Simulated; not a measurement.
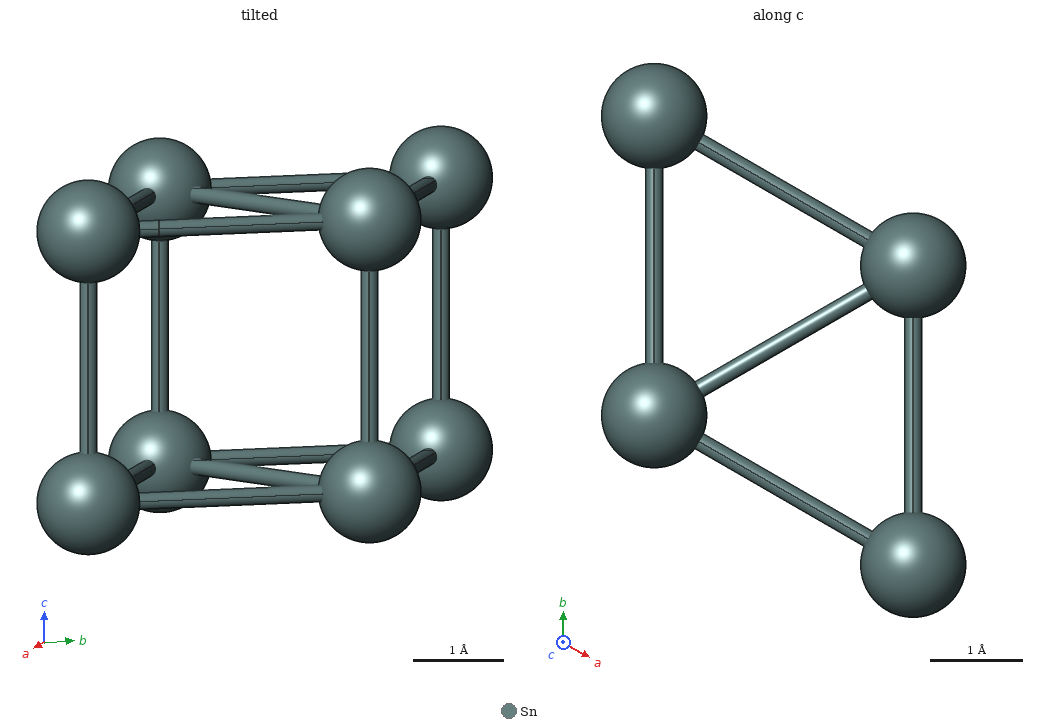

Drawn in the ball-and-stick manner and seen slightly off an axis and along the c axis. The outline marks the conventional unit cell.

Sn, simple hexagonal, space group P6/mmm (No. 191), a = 3.268 Å, b = 3.268 Å, c = 3.073 Å, α = 90.00°, β = 90.00°, γ = 120.00°. Starting structure: a structure type filled with this element by a generator (whether the element takes this form wasn't checked). Earlier steps of the study, as a rule a relaxation of our own, may have changed the cell and positions, so they can lie some per cent off the listed ones. It went into a calculation with the program.

This one geometry was computed with an electronic-structure code (DFT, plane waves, PAW) at three levels of theory: PBE, PBEsol and r2SCAN.

**Which level gives the highest pressure at this volume, and what does that say about its equilibrium volume?**

Highest: PBE (0.0 GPa), which points to the largest equilibrium volume. Lowest, with the smallest volume: PBEsol (-2.7 GPa). Levels within 0.5 GPa of each other can't be told apart.

**How does the band gap change with the level of theory?**

All levels give a metal.

**Collect the results in a table.**

| level | cutoff (eV) | k-mesh of the run's cell | gap (eV) | pressure (GPa) |
| --- | --- | --- | --- | --- |
| PBE | 420 | 18×18×18 | metal | 0.0 |
| PBEsol | 420 | 18×18×18 | metal | -2.7 |
| r2SCAN | 500 | 18×18×18 | metal | -1.5 |

Gaps are taken on the k-mesh, the band path or extra points of each run.

Wall-clock times: PBE single point, 15 s; PBEsol single point, 15 s; r2SCAN single point, 36 s. They ran on one thread of Intel Xeon Platinum 8375C (Ice Lake). Launch command: `dft run input.yaml --threads 1 --pin off --max-ram 3072MiB --backend cpu --events-out ev --progress --plain --runs-dir out`. This isn't a like-for-like benchmark. The hosts were shared with other jobs. The program was a development build.
